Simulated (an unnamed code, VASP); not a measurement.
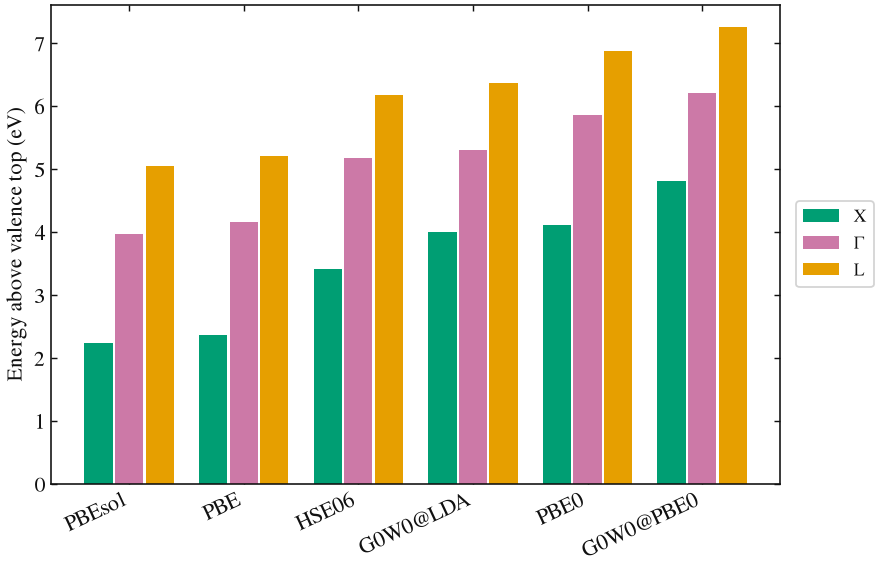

Lowest conduction level at each named k point, counted from the valence-band top at Γ, by several methods on one cell of rocksalt CaS, space group Fm-3m, 2 atoms in the primitive cell, relaxed with r2SCAN; cubic a = 5.696 Å. All runs are without spin-orbit coupling and carry no moments.

Question: How do the methods rank at X?

Answer: From low to high: PBEsol 2.23, PBE 2.36, HSE06 3.41, G0W0@LDA 4.00, PBE0 4.11, G0W0@PBE0 4.81 eV. Too close to rank are G0W0@LDA against PBE0 (different meshes).

Question: Do the methods agree on which of these conduction levels is lowest?

Answer: Yes: all put it at X.

| method | program | X (eV) | Γ (eV) | L (eV) |
| --- | --- | --- | --- | --- |
| PBEsol | VASP | 2.23 | 3.97 | 5.05 |
| PBE | unnamed code | 2.36 | 4.15 | 5.21 |
| HSE06 | unnamed code | 3.41 | 5.18 | 6.18 |
| G0W0@LDA | unnamed code | 4.00 | 5.31 | 6.37 |
| PBE0 | unnamed code | 4.11 | 5.86 | 6.88 |
| G0W0@PBE0 | unnamed code | 4.81 | 6.21 | 7.25 |

Settings. PBEsol: VASP PAW recommended PBE set, 8×8×8 k mesh, 520 eV cutoff, Gaussian smearing of 0.01 eV (VASP). PBE: unnamed-code PAW set, 8×8×8 k mesh, 420 eV cutoff, Fermi-Dirac smearing of 0.02 eV (unnamed code). HSE06: unnamed-code PAW set, 6×6×6 k mesh, 420 eV cutoff, fixed occupations (unnamed code). G0W0@LDA: LDA, unnamed-code PAW set, 4×4×4 k mesh, 420 eV cutoff, fixed occupations (unnamed code), G0W0 with empty bands 173, screening cutoff 140 eV and frequency treatment contour deformation. PBE0: unnamed-code PAW set, 6×6×6 k mesh, 420 eV cutoff, fixed occupations (unnamed code). G0W0@PBE0: PBE0, unnamed-code PAW set, 6×6×6 k mesh, 420 eV cutoff, fixed occupations (unnamed code), G0W0 with empty bands 253, screening cutoff 180 eV and frequency treatment contour deformation.

These are six of the 11 methods that were run on this cell. The runs come from different programs and meshes, which adds differences of its own. PBEsol, HSE06, G0W0@LDA, PBE0 and G0W0@PBE0: the PAW data sets were made with another functional. LDA, GGA and most meta-GGA functionals understate gaps. HSE06 and PBE0: the k mesh is thin for exact exchange. G0W0@LDA: the k mesh is coarse, so the values aren't converged. G0W0@PBE0: the k mesh is thin for GW. The GW runs differ in bands or cutoffs. The GW values are at finite bands, cutoffs and mesh, short of the basis limit.

Time and hardware: 5 of the runs behind this (unnamed code; inputs of 2 atoms) took 1.3 to 76 s of wall time each (median 39 s), on 2 threads of AMD EPYC 7R13 (Zen 3) or Arm Neoverse V1, plus one NVIDIA H100 GPU for one of the runs. Among them: PBE band structure, 1.3 s on 2 threads; PBE0 single point, 39 s on 2 threads; HSE06 single point, 42 s on 2 threads. The times give a sense of scale, and aren't a controlled comparison. The hosts were shared with other jobs. The unnamed code was a development build.
